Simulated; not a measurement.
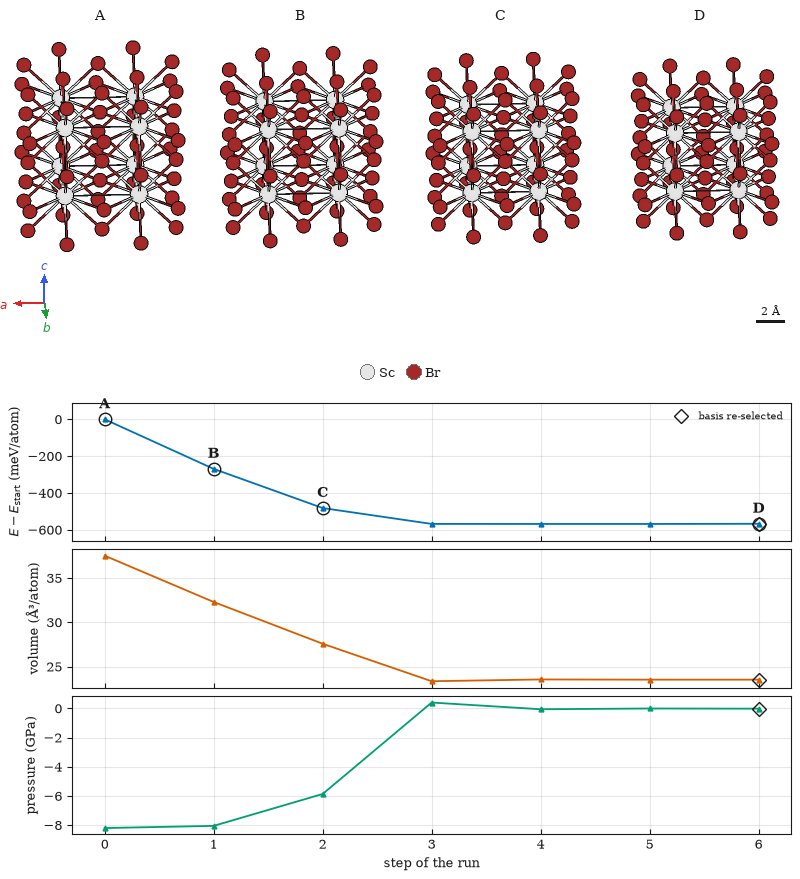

Frames of a relaxation of solid ScBr₃ (built on the ScAl3-221 type type), marked on the history of the run. A ball-and-stick model of the cell of the calculation, seen from a free direction.

All numbers below come from DFT, PBEsol, plane waves, PAW.

Input file:
```yaml
crystal:
  lattice:
    - [5.3148862, 0.0, 0.0]
    - [0.0, 5.3148862, 0.0]
    - [0.0, 0.0, 5.3148862]
  atoms:
    - { symbol: Sc, position: [0.0, 0.0, 0.0] }
    - { symbol: Br, position: [0.5, 0.0, 0.5] }
    - { symbol: Br, position: [0.0, 0.5, 0.5] }
    - { symbol: Br, position: [0.5, 0.5, 0.0] }
kpoints:
  mp_grid: { grid: [4, 4, 4] }
hamiltonian:
  xc: pbesol
scf:
  occupations: { method: fermi_dirac, width: 0.03 }
relax:
  f_tol: 0.01
  cell: {}
  max_steps: 120
```

Command:
```bash
dft run input.yaml --threads 2 --pin off --max-ram 2211MiB --backend cpu --events-out ev --progress --plain --runs-dir out
```

What happens along the run?

The atoms keep their places relative to the cell (all moves are under 0.005 Å). The drawn cell changes as follows: a = b = c 5.315 → 4.549 Å (−14.4 %); the volume changes by −37.3 %. Among the contacts that change: Sc1–Br2 3.758 → 3.217 Å, Br2–Br3 3.758 → 3.217 Å. The space group stays Pm-3m (No. 221). The energy falls by 567 meV per atom in 5 accepted moves (6 points after the start). All forces vanish by symmetry, so only the cell relaxes. The pressure goes from −8.19 to −0.01 GPa. The SCF was repeated once at an unchanged geometry on a basis and grid sized afresh for the cell, which shifted the energy by 0.9 meV per atom at most. The run took 6.7 s on 2 threads of Arm Neoverse V2, with other jobs on the host, peak memory 0.39 GiB. Energy changes below include the shifts from bases selected anew. From step 0 to 1: volume −13.9 %, energy −269 meV per atom. From step 1 to 2: volume −14.6 %, energy −212 meV per atom. From step 2 to 6: volume −14.7 %, energy −85.4 meV per atom.

| step | E − E(0), meV/atom | pressure, GPa | volume, Å³/atom | note |
| --- | --- | --- | --- | --- |
| 0 | 0.00 | -8.19 | 37.534 |  |
| 1 | -268.84 | -8.04 | 32.308 |  |
| 2 | -481.32 | -5.86 | 27.591 |  |
| 3 | -567.42 | 0.41 | 23.357 |  |
| 4 | -567.62 | -0.05 | 23.558 |  |
| 5 | -567.62 | 0.00 | 23.535 |  |
| 6 | -566.74 | -0.01 | 23.535 | same geometry, new basis |
